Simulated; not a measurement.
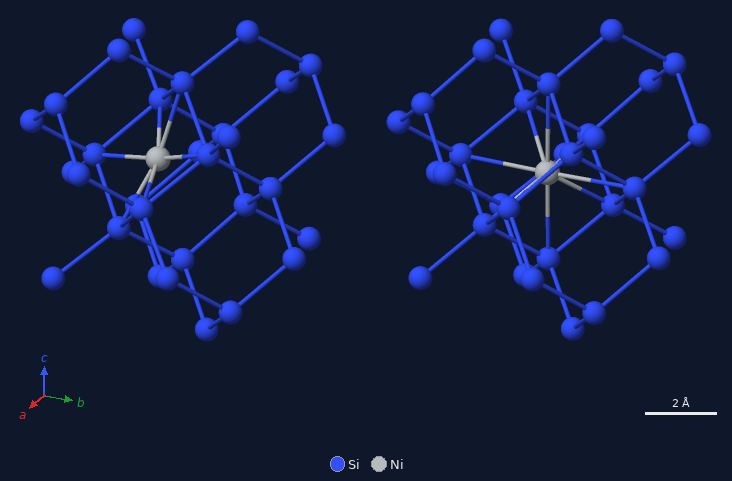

Two geometries of a defect cell of composition Si₆₄Ni (cell charge +1), drawn at one scale. One is the start of a relaxation, the other its converged end. Style: ball-and-stick. Shown: the atoms within 5.8 Å of the atom that moves most (axes of the cell of the calculation (origin shifted)), from a free direction.

Computed with an electronic-structure code, DFT, PBEsol, PAW, plane waves. (plane-wave cutoff 420 eV; k-point mesh 1 × 1 × 1; mesh shifted by (0.25, 0.25, 0.25); collinear spin; atoms relaxed in a fixed cell; force threshold 0.03 eV/Å; at most 80 steps)

Question: Which of the two is the end point?

Answer: The left one is the relaxed one. The energy falls by 0.660 eV per cell of the calculation in 12 geometry steps. The largest force component goes from 0.85 to 0.029 eV/Å. The Ni atom moves most: 0.87 Å along [1 −1 1]. Largest moves by element: Ni 0.87 Å, Si 0.09 Å. The lattice vectors keep their values. Near-neighbour distances that change, for instance: Ni–Si 2.407 → 3.228 Å, Ni–Si 2.691 → 3.348 Å, Ni–Si 2.810 → 3.354 Å, Ni–Si 2.729 → 2.352 Å. Near contacts open, among them: Ni–Si (2.41 → 3.23 Å). Bond angles that change, for instance: Si–Ni–Si 125.7° → 166.7°, Si–Ni–Si 127.1° → 166.9°, Si–Si–Ni 179.5° → 154.3°.

Limits of the set-up: the cell is charged, on a uniform background, and energies carry no finite-size correction.

Cost: the run behind this (65 atoms in its input, 3 SCF iterations) took 13 s of wall time on one NVIDIA GB200 GPU, with 8 threads of Arm Neoverse V2. Launch command: `dft run in.yaml --threads 8 --pin off --max-ram 118750MiB --runs-dir r --events-out ev --progress --plain --backend cuda --devices 0, --max-vram 170GiB`. The host was shared, and the program was a development build.
